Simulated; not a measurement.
H6C2O: several calculations on one system

### Relaxation

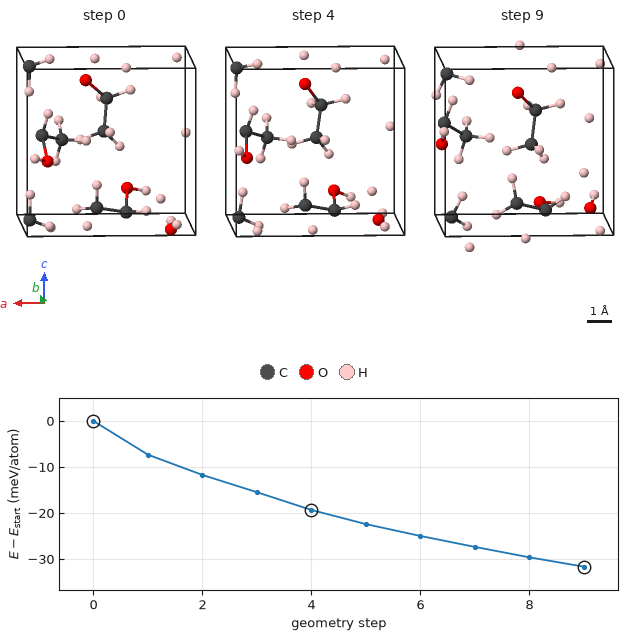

Frames of a relaxation of an amorphous cell of composition H6C2O, marked on the history of the run. A ball-and-stick model of the cell of the calculation, seen from a free direction.

The cell holds 4 CH3CH2OH. The run prepares the start of a later molecular dynamics calculation, from a guessed geometry.

Theory: DFT PBE-D3(BJ), scalar-relativistic, plane waves, PAW. Set-up: plane-wave cutoff 420 eV; k-point mesh 1 × 1 × 1; occupations fermi dirac; smearing width 0.02 eV; no spin polarisation; atoms relaxed in a fixed cell; force threshold 0.3 eV/Å; at most 15 steps.

Q: Describe the path.

A: An O atom moves most: 1.32 Å roughly along [2 1 1]. By element the largest moves are O 1.32 Å, H 1.29 Å, C 0.87 Å. The cell stays as it was. Among the contacts that change: C–O 1.427 → 1.457 Å, H–O 0.971 → 0.989 Å, C–H 1.092 → 1.107 Å, C–C 1.512 → 1.517 Å. Bond angles that change, for instance: C–O–H 107.7° → 111.0°, C–C–O 107.1° → 110.2°, C–C–O 107.1° → 109.3°. After 9 geometry steps the energy has fallen by 31.6 meV per atom. The largest force component goes from 0.63 to 0.25 eV/Å. The forces were under the threshold at step 1 (counted from 0), but the run went on from there. The run took 17 s on 1 thread of AMD EPYC 9B14 (Zen 4), on a shared host, peak memory 0.48 GiB. From step 0 to 4: an H atom moves most (0.77 Å), energy −19.3 meV per atom. From step 4 to 9: O and H atoms move most (0.91 Å), energy −12.3 meV per atom.

```
step  E − E(0), meV/atom  largest force component, eV/Å
   0                0.00                         0.6271
   1               -7.31                         0.2745
   2              -11.71                         0.2539
   3              -15.46                         0.4512
   4              -19.32                         0.6360
   5              -22.40                         0.6761
   6              -24.97                         0.6891
   7              -27.35                         0.4206
   8              -29.61                         0.2673
   9              -31.64                         0.2462
```

Limits of the set-up: the program's low-accuracy preset was used; the periodic images lie only 7.3 Å apart, so the values are limited by the cell's size.

### Dynamics

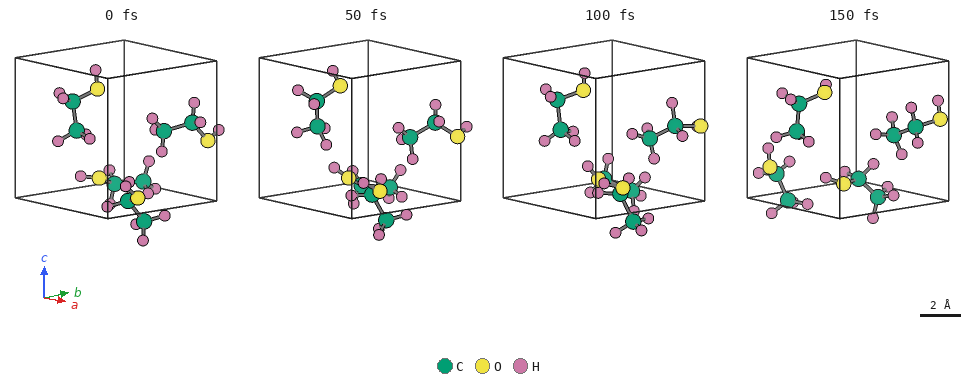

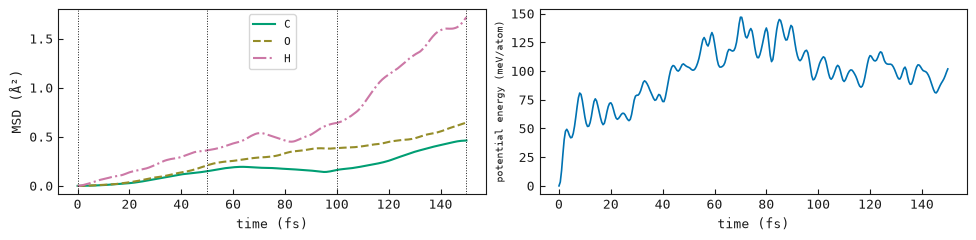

Molecular dynamics of a periodic cell with 4 CH3CH2OH at 0.789 g/cm³, 150 fs long. Frames and the history of the run. A ball-and-stick model of the simulation cell, seen from a free direction. Atoms that leave the cell re-enter on the other side.

The calculation used DFT PBE-D3(BJ), scalar-relativistic, plane waves, PAW. Settings: plane-wave cutoff 420 eV; k-point mesh 1 × 1 × 1; Fermi-Dirac smearing 0.02 eV; low-accuracy preset; Langevin thermostat (NVT); set temperature 1000 K; time step 0.5 fs; friction 0.02 per fs.

Input file:
```yaml
accuracy: low
crystal:
  lattice:
    - [7.293633, 0.0, 0.0]
    - [0.0, 7.293633, 0.0]
    - [0.0, 0.0, 7.293633]
  atoms:
    - { symbol: C, position: [0.53027301, 0.71819974, 0.10066524] }
    - { symbol: C, position: [0.36746022, 0.59178214, 0.07603159] }
    - { symbol: O, position: [0.41294363, 0.41266349, 0.14664763] }
    - { symbol: H, position: [0.30020987, 0.33752408, 0.15315181] }
    - { symbol: H, position: [0.24636103, 0.64808973, 0.14895641] }
    - { symbol: H, position: [0.33248686, 0.58106174, -0.0717849] }
    - { symbol: H, position: [0.5054974, 0.84911157, 0.02924743] }
    - { symbol: H, position: [0.55592072, 0.7485346, 0.24630883] }
    - { symbol: H, position: [0.65530976, 0.65561898, 0.04255174] }
    - { symbol: C, position: [0.83622468, 0.64764517, 0.51474983] }
    - { symbol: C, position: [0.95596902, 0.80751936, 0.57283681] }
    - { symbol: O, position: [0.9619855, 0.94538291, 0.42834201] }
    - { symbol: H, position: [0.94128136, 1.06304154, 0.48647333] }
    - { symbol: H, position: [0.90152574, 0.87092597, 0.69917839] }
    - { symbol: H, position: [1.09717101, 0.76129509, 0.60175981] }
    - { symbol: H, position: [0.83952531, 0.53897866, 0.61919143] }
    - { symbol: H, position: [0.69286253, 0.69045755, 0.49791139] }
    - { symbol: H, position: [0.88326094, 0.58881602, 0.38369248] }
    - { symbol: C, position: [0.47913048, 0.14939415, 0.52845934] }
    - { symbol: C, position: [0.45482575, 0.13290238, 0.73445095] }
    - { symbol: O, position: [0.55105997, 0.27947086, 0.82005141] }
    - { symbol: H, position: [0.50388768, 0.3020199, 0.94471717] }
    - { symbol: H, position: [0.30813468, 0.13635384, 0.77214346] }
    - { symbol: H, position: [0.50924696, -0.00106859, 0.78165228] }
    - { symbol: H, position: [0.41073331, 0.0357506, 0.45662369] }
    - { symbol: H, position: [0.42396917, 0.27974271, 0.47716102] }
    - { symbol: H, position: [0.62525794, 0.14514891, 0.49178105] }
    - { symbol: C, position: [0.96894081, 0.35301858, -0.07299209] }
    - { symbol: C, position: [0.94897625, 0.22226923, 0.0865879] }
    - { symbol: O, position: [1.1284949, 0.15914413, 0.14239552] }
    - { symbol: H, position: [1.11028458, 0.06316306, 0.2346655] }
    - { symbol: H, position: [0.87997569, 0.29224051, 0.20283527] }
    - { symbol: H, position: [0.86316416, 0.10407588, 0.04768081] }
    - { symbol: H, position: [0.83147309, 0.39625388, -0.11811118] }
    - { symbol: H, position: [1.04977229, 0.47445584, -0.03512307] }
    - { symbol: H, position: [1.03629842, 0.2850881, -0.1907599] }
basis:
  ecutwfc: 420.0
kpoints:
  mp_grid: { grid: [1, 1, 1] }
hamiltonian:
  xc: pbe
  dispersion: d3bj
scf:
  occupations: { method: fermi_dirac, width: 0.02 }
  lower_state_search: "off"
md:
  timestep: 0.5
  n_steps: 300
  ensemble: nvt_langevin
  temperature: 1000.0
  initial_velocities: maxwell_boltzmann
  seed: 269160
  friction: 0.02
```

Launched with:
```bash
dft run input.yaml --threads 1 --pin off --max-ram 3072MiB --backend cpu --events-out ev --progress --plain --runs-dir out
```

Q: What do the frames and curves show?

A: The mean temperature in the second half is 950 K (standard deviation 153 K). The potential energy in the second half lies on average 106 meV per atom above the first frame. Root-mean-square distances from the starting positions over the second half, with the common drift of all atoms taken out: H 0.99 Å, O 0.66 Å, C 0.51 Å. The heavy atoms stay within a fraction of a molecule's size of their starting places; so short a run doesn't tell a liquid from a solid.

Limits of the set-up: the program's low-accuracy preset was used; the periodic images lie only 7.3 Å apart, so the values are limited by the cell's size.

Cost: 6.3 min on 1 thread of AMD EPYC 9B14 (Zen 4), with other jobs on the host, peak memory 0.51 GiB.

### Energy conservation

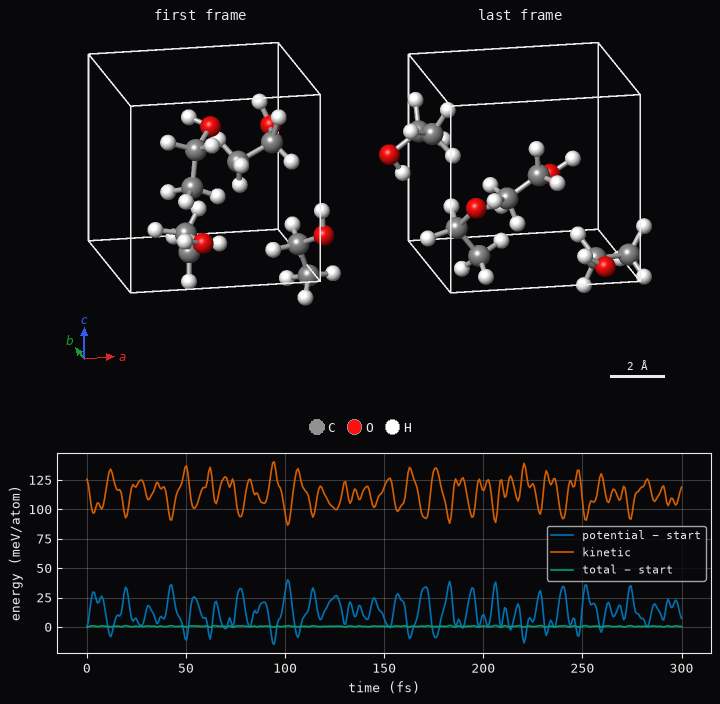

A Born-Oppenheimer molecular dynamics run of a periodic cell with 4 CH3CH2OH at 0.789 g/cm³, 300 fs long. It starts from the last geometry of an earlier run, with fresh velocities. A ball-and-stick model of the simulation cell, seen slightly off an axis.

All numbers below come from an electronic-structure code, DFT PBE-D3(BJ), scalar-relativistic, plane waves, PAW. Settings: plane-wave cutoff 420 eV; k-point mesh 1 × 1 × 1; Fermi-Dirac smearing 0.02 eV; low-accuracy preset; constant energy (NVE); velocities drawn for 1000 K; time step 0.75 fs.

### Is this trajectory numerically sound?

The total energy stays between −0.25 and 1.3 meV per atom of its start. A straight-line fit has a slope that amounts to −0.031 meV per atom over 300 fs (under 0.1 % of the mean kinetic energy), and the ripple about it is 2.5 % of the kinetic energy's fluctuation. With a drift under 2 % and a ripple under 7 %, the integration is accurate. The mean temperature in the second half is 906 K (standard deviation 93 K). The potential energy in the second half lies on average 12.4 meV per atom above the first frame.

Limits of the set-up: the program's low-accuracy preset was used; the periodic images lie only 7.3 Å apart, so the values are limited by the cell's size.
